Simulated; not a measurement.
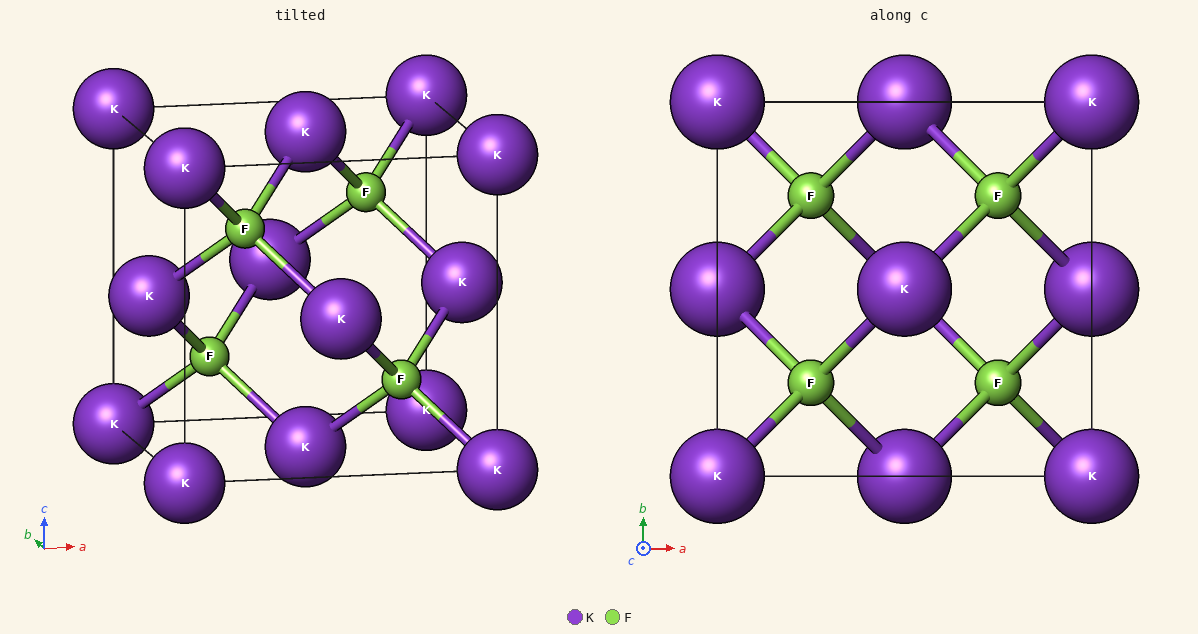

The crystal in a ball-and-stick representation, seen slightly off an axis and along the c axis. The edges of the conventional unit cell are marked.

KF, zinc blende (sphalerite type), space group F-43m (No. 216), a = 5.871 Å, b = 5.871 Å, c = 5.871 Å, α = 90.00°, β = 90.00°, γ = 90.00°. The initial geometry was a structure type filled with these elements by a generator (whether the compound takes this form wasn't checked). Earlier steps of the study may have refined or changed the cell and positions. It was run through an electronic-structure code as a DFT input.

This one geometry was computed with an electronic-structure code (DFT, plane waves, PAW) at six levels of theory: PBE0, PBE, HSE06, dielectric-dependent PBE0 (fraction 1/eps_inf of PBE), r2SCAN and r2SCANh. It was relaxed beforehand with r2SCAN.

### How does the band gap change with the level of theory?

PBE: a gap of 5.17 eV, indirect; r2SCAN: a gap of 5.75 eV, indirect; r2SCANh: a gap of 6.71 eV, indirect; HSE06: a gap of 7.04 eV, indirect; PBE0: a gap of 7.82 eV, indirect; dielectric-dependent PBE0 (fraction 1/eps_inf of PBE): a gap of 11.38 eV, indirect.

### Collect the results in a table.

| level | cutoff (eV) | k-mesh of the run's cell | gap (eV) | pressure (GPa) |
| --- | --- | --- | --- | --- |
| PBE0 | 420 | 6×6×6 | 7.82 | 0.4 |
| PBE | 420 | 8×8×8 | 5.17 | 0.9 |
| HSE06 | 420 | 6×6×6 | 7.04 | 0.4 |
| dielectric-dependent PBE0 (fraction 1/eps_inf of PBE) | 420 | 6×6×6 | 11.38 | -0.3 |
| r2SCAN | 500 | 8×8×8 | 5.75 | 0.0 |
| r2SCANh | 500 | 6×6×6 | 6.71 | -0.1 |

Gaps are taken on the k-mesh, the band path or extra points of each run.

Time and hardware: 6 timed runs behind this (inputs of 2 atoms) needed 1.8 to 46 s of wall time each (median 42 s), on 2 threads of Arm Neoverse V1. For example: PBE band structure, 1.8 s; r2SCAN single point, 3.1 s; HSE06 single point, 41 s; PBE0 single point, 42 s; r2SCANh single point, 45 s. Launch command: `dft run input.yaml --threads 2 --pin off --max-ram 2211MiB --backend cpu --events-out ev --progress --plain --runs-dir out`. Each time covers all that its run computed. The hosts were shared, and the program was a development build.
